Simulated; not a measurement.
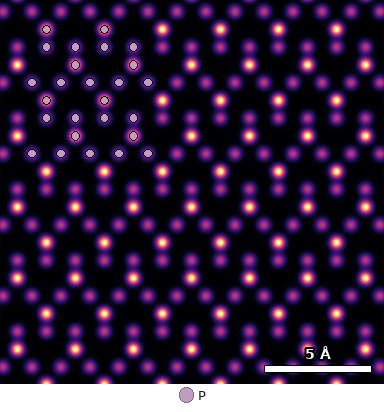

Z-contrast image of P (Pm-3n, No. 223) along [211]. The image is simulated as a sum over atoms of Z^1.7, blurred by a 0.50 Å probe (no channelling). Structure: the geometry given to an electronic-structure calculation, possibly off equilibrium; the starting structure was generated, so it need not be a known form of this composition.

Coloured dots in one corner mark the columns of the model.

Interpret the image.

The columns repeat on a rectangular net of 2.78 × 3.41 Å (plane group p2mg). The brightest columns hold 2 P per repeat; in falling brightness follow 1 P (about 50 %). Brightness is counted from the darkest point of the image. The closest visible columns (P and P) are 0.85 Å apart in projection. Along the beam the structure repeats every 11.81 Å (by the cell; the image doesn't show it).

```
column  atoms along the beam per repeat  peak brightness
     P                              2 P            100 %
     P                              1 P             50 %
```

The run behind this (8 atoms in its input) took 2.6 s of wall time on 2 threads (processor not recorded). The program was a development build.
